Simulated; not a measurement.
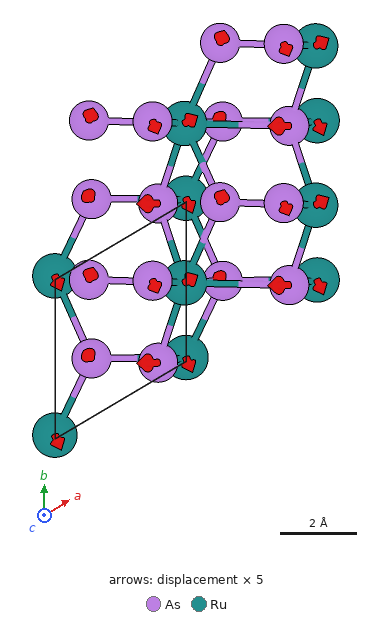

A relaxation of a crystal of As2Ru (built on the Rb2O-166 type type). The starting structure is drawn; red arrows show the displacements (the part carried along by the change of the cell is left out), magnified 5 times.

A ball-and-stick model of the cell of the calculation, reduced to other axes, repeated 2 × 2 × 1 with one cell outlined, seen along the c axis. Lengths and directions refer to the drawn axes.

Case: shaken.

The calculation used DFT, PBEsol, plane waves, PAW.

Input
```yaml
crystal:
  lattice:
    - [2.1720168987, 1.1539563128, 3.4210690282]
    - [-4.2333267005, 2.3204038952, 6.7699436606]
    - [0.0330856527, -2.4195995139, 3.440291331]
  atoms:
    - { symbol: As, position: [0.2764534362, 0.1175368299, 0.235888592] }
    - { symbol: As, position: [0.7844846139, 0.3771718114, 0.7425497982] }
    - { symbol: Ru, position: [-0.0033744306, 0.006926549, -0.028400602] }
    - { symbol: As, position: [0.2566818932, 0.6207608196, 0.2490919806] }
    - { symbol: As, position: [0.7421001648, 0.8609495851, 0.7657368917] }
    - { symbol: Ru, position: [-0.0145865575, 0.510256033, 0.0048695956] }
kpoints:
  mp_grid: { grid: [6, 6, 6] }
hamiltonian:
  xc: pbesol
scf:
  occupations: { method: fermi_dirac, width: 0.05 }
relax:
  f_tol: 0.01
  cell: {}
  max_steps: 120
output:
  write_density: true
  write_potential: true
  elf: true
  volumetric_format: npy
```

Command:
```bash
dft run input.yaml --threads 2 --pin off --max-ram 2211MiB --backend cpu --events-out ev --progress --plain --runs-dir out
```

### Which element moves most?

Arsenic: up to 0.16 Å, against 0.10 Å for ruthenium.

### Describe the change and its energy.

The atom that moves furthest relative to the cell is As2 (0.16 Å along [−3 1 −1]). Largest moves by element: As 0.16 Å, Ru 0.10 Å. The volume changes by −2.9 %, with a 4.165 → 4.049 Å (−2.8 %), b 4.206 → 4.049 Å (−3.7 %), c 7.194 → 7.320 Å (+1.8 %), α 89.7° → 93.3°, β 75.0° → 75.8°, γ 60.4° → 63.1°. Near-neighbour distances that change, for instance: As2–Ru6 2.769 → 2.564 Å, Ru3–As5 2.701 → 2.508 Å, As5–Ru6 2.416 → 2.570 Å, As1–Ru6 2.709 → 2.570 Å. Bond angles that change, for instance: Ru3–As4–Ru6 104.0° → 113.1°, Ru6–As2–Ru6 114.1° → 105.9°, Ru3–As1–Ru6 105.2° → 113.1°. Within 0.06 Å the space group is P1 at the start and R-3m at the end; at a tighter tolerance it can be lower. After 10 accepted moves (11 points after the start) the energy has fallen by 0.312 eV per cell of the calculation. The largest force component goes from 1 to 0.0017 eV/Å. The pressure goes from −2.40 to −0.01 GPa. At 1 point the geometry stayed and the basis and grid were re-selected for the new cell (energy shift of 0.6 meV per cell of the calculation at most each time).

The PBEsol relaxation behind this (6 atoms in its input) took 3.6 min of wall time on 2 threads of Intel Xeon Platinum 8488C (Sapphire Rapids), with a peak memory of 0.8 GiB. The host was shared, and the program was a development build.
